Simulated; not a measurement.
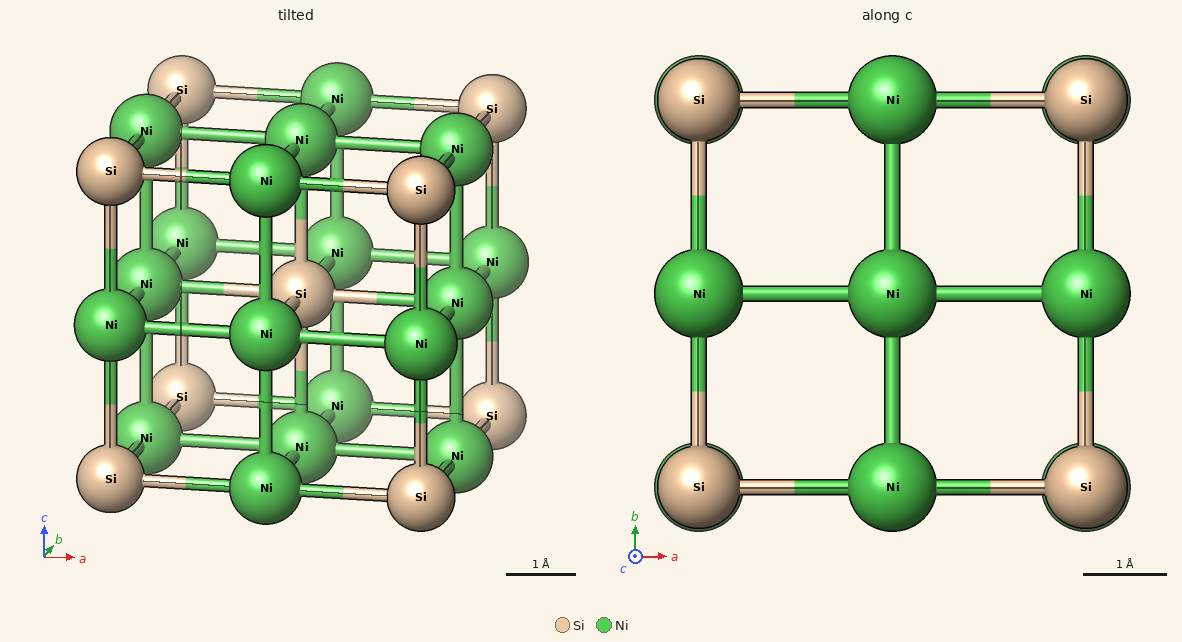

View slightly off an axis and along the c axis, drawn as a ball-and-stick model. The wireframe shows the conventional unit cell. Cell: a = 4.67 Å, b = 4.67 Å, c = 4.67 Å, α = 90.00°, β = 90.00°, γ = 90.00°.

The starting point was a random cell made by a generator, so it need not be a real form of the compound. Earlier steps of the study may have refined or changed the cell and positions. It was run through an electronic-structure code as a DFT input.

Q: In words:

A: The solid is SiNi3. The symmetry is that of Im-3m (No. 229), on a body-centred cubic lattice. Cell content: 2 Si, 6 Ni, that is 2 formula units. The coordination shell of Si holds six Ni in an octahedral arrangement at about 2.3 Å. The neighbours of Ni are four Ni and two Si in an octahedral arrangement (about 2.3 Å to Ni, 2.3 Å to Si). The bonds build a three-dimensional framework.

The calculation used DFT PBE, scalar-relativistic, plane waves, PAW, with a 420 eV plane-wave basis, k-points about 0.14 Å⁻¹ apart, Gaussian smearing of 0.1 eV, no spin polarisation (a spin-restricted run, not always the ground state).

Q: Metal or not?

A: No gap: in this calculation bands cross the Fermi level.

Q: State the Bader charges by element.

A: Si +0.45 e; Ni -0.15 e.

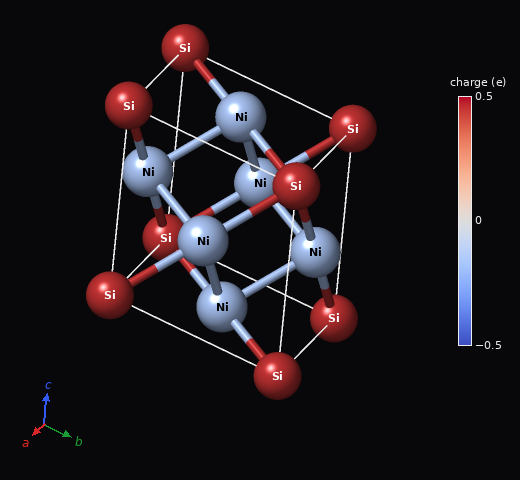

The atoms coloured by those charges. The run's cell of 4 atoms is drawn, so axes and origin can differ from the first picture.

Q: Is this the optimised geometry for these settings?

A: Yes. All forces vanish to within 0.01 eV/Å. The pressure is 0.0 GPa, close to zero.

Time and hardware: a run of the PBE single point behind this (4 atoms in its input) needed 58 s on one thread of Arm Neoverse V1, with a peak memory of 0.46 GiB. Launch command: `dft run input.yaml --threads 1 --pin off --max-ram 2560MiB --backend cpu --events-out ev --progress --plain --runs-dir out`. The host was shared, and the program was a development build.
